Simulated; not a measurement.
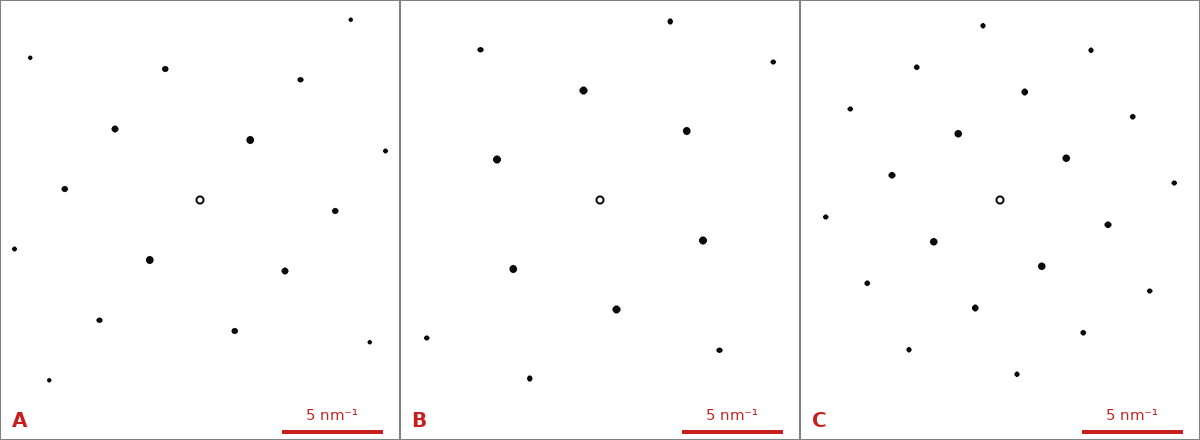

Kinematic zone-axis patterns, calculated for 120 keV electrons with B = 0.5 Å².

All three come from Ir, space group Pm-3m (No. 221), a = 2.553 Å. Structure: the geometry relaxed with DFT, r2SCAN, plane waves (500 eV) with PAW, scalar-relativistic; the starting structure was generated, so it need not be a known form of this composition.

> Assign the zone axes [001], [110], [111] to A, B and C.

A is [110]: rectangular net of 0 0 1 at d = 2.55 Å and 1 -1 0 at d = 1.81 Å, at 90.0°. B is [111]: hexagonal net of -1 1 0 at d = 1.81 Å and -1 0 1 at d = 1.81 Å, at 60.0°. C is [001]: square net of 1 0 0 at d = 2.55 Å and 0 1 0 at d = 2.55 Å, at 90.0°.

Run time: the r2SCAN relaxation behind this took 21 s of wall time on one thread of Intel Xeon Platinum 8259CL (Skylake/Cascade Lake). The host was shared, so the time is rough. The program was a development build.
